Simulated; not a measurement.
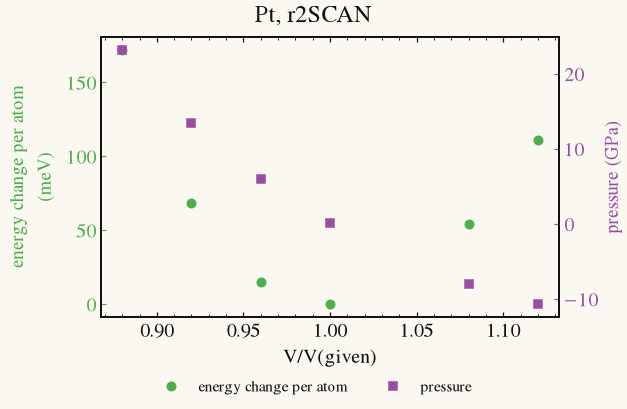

The plot gives the computed energy change per atom and pressure against V/V(given) for Pt, space group Fd-3m (No. 227).

Cell as given: a = 4.048 Å, b = 4.048 Å, c = 4.048 Å, α = 60.00°, β = 60.00°, γ = 60.00°; 2 atoms.

Computed with an electronic-structure code: plane-wave DFT, scalar-relativistic PAW made under PBE with cores redone for the functional, no dispersion; the given relaxed cell is scaled uniformly, energy at zero smearing counts from the unscaled cell, pressure at the given Fermi-Dirac smearing is positive in compression. Level: r2SCAN, no spin polarisation.

- wave cutoff: 500 eV
- smearing width: 0.1 eV
- k mesh: 11×11×11

V(given) is 23.45 Å³/atom.

The point at V/V(given) 1.04 is left out of the plot. What does the calculation give there?

| V/V(given) | energy change per atom (meV) | pressure (GPa) |
| --- | --- | --- |
| 1.04 | 15 | −4.50 |

Run times: 7 timed runs behind this (r2SCAN equation of state; inputs of 2 atoms) needed 8.4 to 15 s of wall time each (median 12 s), on one thread of Intel Xeon Platinum 8259CL (Skylake/Cascade Lake). The hosts were shared, so the times are rough. The program was a development build.
